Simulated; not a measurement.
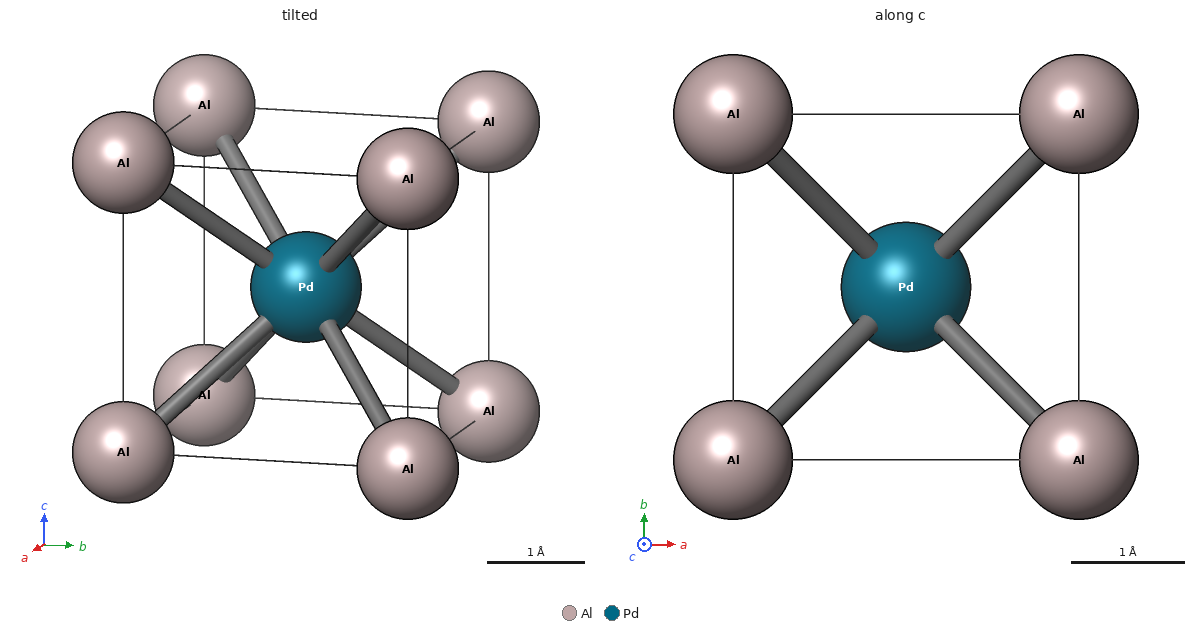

This ball-and-stick model is shown slightly off an axis and along the c axis. The box is the conventional unit cell; atoms on or close to its faces, edges and corners are drawn wherever they repeat. Cell: a = 3.08 Å, b = 3.08 Å, c = 3.08 Å, α = 90.00°, β = 90.00°, γ = 90.00°.

The structure comes from a structure type filled with these elements by a generator (whether the compound takes this form wasn't checked). Earlier steps of the study may have refined or changed the cell and positions. An electronic-structure calculation with the program was run on it.

### Characterise what is shown.

Formula: AlPd. It is primitive cubic, space group Pm-3m (No. 221). In terms of structure types, this is caesium chloride (CsCl, B2) type. In the cell are 1 Al, 1 Pd, which makes 1 formula unit. Each Al atom is coordinated by eight Pd in a cubic arrangement at about 2.7 Å. Pd is coordinated by eight Al in a cubic arrangement at about 2.7 Å. The bonds build a three-dimensional framework.

Setup: DFT r2SCAN, scalar-relativistic, plane waves, PAW; plane waves up to 500 eV, an 18×18×18 grid in reciprocal space, Gaussian smearing of 0.1 eV, no spin polarisation.

### How large a gap does the method give, if there is one?

No gap: in this calculation bands cross the Fermi level.

### List the Bader charges.

Al +1.75 e; Pd -1.75 e.

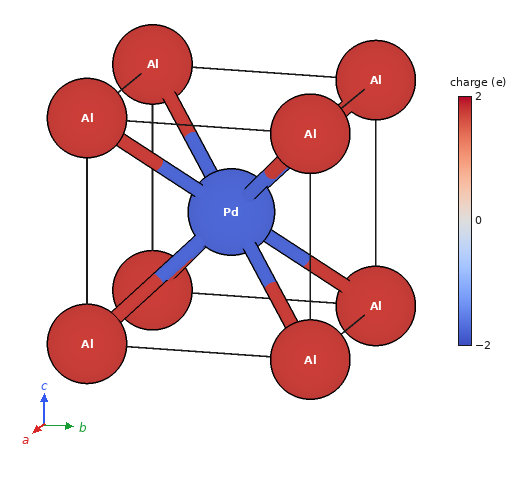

The atoms coloured by those charges. The run's cell of 2 atoms is drawn.

### Is the structure relaxed at this level of theory?

No. All forces vanish to within 0.01 eV/Å. The pressure is -3.9 GPa, so the cell would contract.

Timing: the r2SCAN single point behind this (2 atoms in its input) needed 38 s of wall time on one thread of Intel Xeon 6975P-C (Granite Rapids), with a peak memory of 0.72 GiB. Command: `dft run input.yaml --threads 1 --pin off --max-ram 2560MiB --backend cpu --events-out ev --progress --plain --runs-dir out`. The host was shared with other jobs. The program was a development build.
